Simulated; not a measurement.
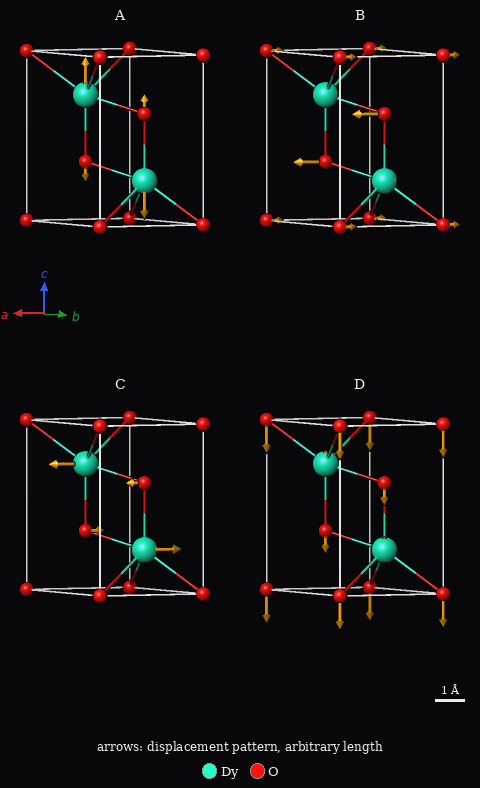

Four optical modes of solid Dy2O3 (a generated structure) at the zone centre, in no order (one member of each degenerate set). The orange arrows are the displacements of the atoms (eigenvector over the root of the mass), of arbitrary overall length and sign. A ball-and-stick model of the cell of the calculation, seen from a free direction.

Computed with DFT PBE, scalar-relativistic, plane waves, PAW; 4f electrons in the core of a trivalent norm-conserving potential. Set-up: plane-wave cutoff 630 eV; k-point mesh 6 × 6 × 4; occupations fixed; no spin polarisation.

Frequencies are those without the non-analytic (LO–TO) term.

### Rank the modes by frequency, softest first.

C (100 cm⁻¹), A (181 cm⁻¹), D (214 cm⁻¹), B (437 cm⁻¹). C, E_g: The O (1a) atoms stay at rest; all motion is along a; atoms of one kind move against one another, with no net shift of any sublattice; the kinetic energy is shared as Dy 98 %, O 2 %. A, A₁g: The O (1a) atoms stay at rest; all motion is along c; atoms of one kind move against one another, with no net shift of any sublattice; it stretches the Dy–O bonds (2.32 Å); the kinetic energy is shared as Dy 97 %, O 3 %. D, A₂u: The O (1a) and O (2d) sublattices move against the Dy sublattice, along c; the kinetic energy is shared as O 88 %, Dy 12 %. B, E_u: The O (2d) sublattice moves against the O (1a) and Dy sublattices, along a; it stretches short Dy–O bonds (2.20 Å); the kinetic energy is shared as O 95 %, Dy 5 %.

The PBE phonon run behind this took 12 min of wall time on one thread of AMD EPYC (Zen 3), with a peak memory of 0.96 GiB. The command was `dft run input.yaml --threads 1 --pin off --max-ram 2560MiB --backend cpu --events-out ev --progress --plain --runs-dir out`. The host was shared with other jobs. The program was a development build.
